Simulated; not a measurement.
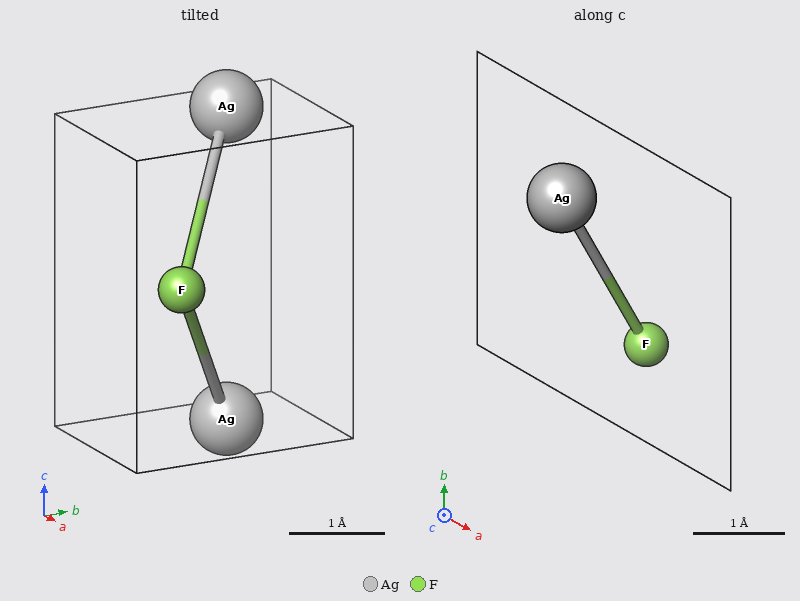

This ball-and-stick model is shown slightly off an axis and along the c axis. The conventional unit cell is drawn as a box. Cell: a = 3.25 Å, b = 3.25 Å, c = 3.33 Å, α = 90.00°, β = 90.00°, γ = 120.00°.

It goes back to a random cell made by a generator, so it need not be a real form of the compound. Earlier steps of the study may have refined or changed the cell and positions. It was run through an electronic-structure code as a DFT input.

What can be read from this drawing?

Answer. The solid is AgF. It is primitive hexagonal, space group P-6m2 (No. 187). It belongs to the family called tungsten carbide (WC) type. It has 2 atoms to the cell (1 Ag, 1 F). The neighbours of Ag are six F in a trigonal prismatic arrangement at about 2.5 Å. The coordination shell of F holds six Ag in a trigonal prismatic arrangement at about 2.5 Å. The bonds build a three-dimensional framework.

The numbers come from DFT r2SCAN, scalar-relativistic, plane waves, PAW, using a plane-wave cutoff of 500 eV, k-point mesh 18×18×16, Gaussian smearing of 0.1 eV, no spin polarisation.

What is the electronic character?

Answer. A semiconductor at this level, with a gap of 0.21 eV, indirect.

What net charge does each kind of atom have (Bader)?

Answer. Ag +0.74 e; F -0.74 e.

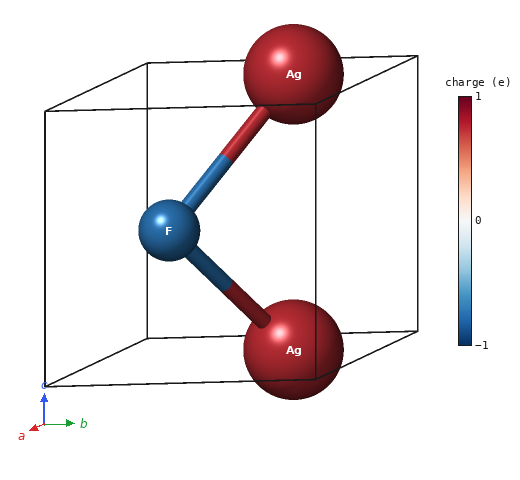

The atoms coloured by those charges. The run's cell of 2 atoms is drawn.

Can this geometry be taken as optimised?

Answer. No. All forces vanish to within 0.01 eV/Å. The pressure is -4.2 GPa, so the cell would contract.

Run time: the r2SCAN single point behind this (2 atoms in its input) took 81 s on one thread of Arm Neoverse V2, with a peak memory of 0.56 GiB. The command was `dft run input.yaml --threads 1 --pin off --max-ram 2048MiB --backend cpu --events-out ev --progress --plain --runs-dir out`. The host was shared with other jobs. The program was a development build.
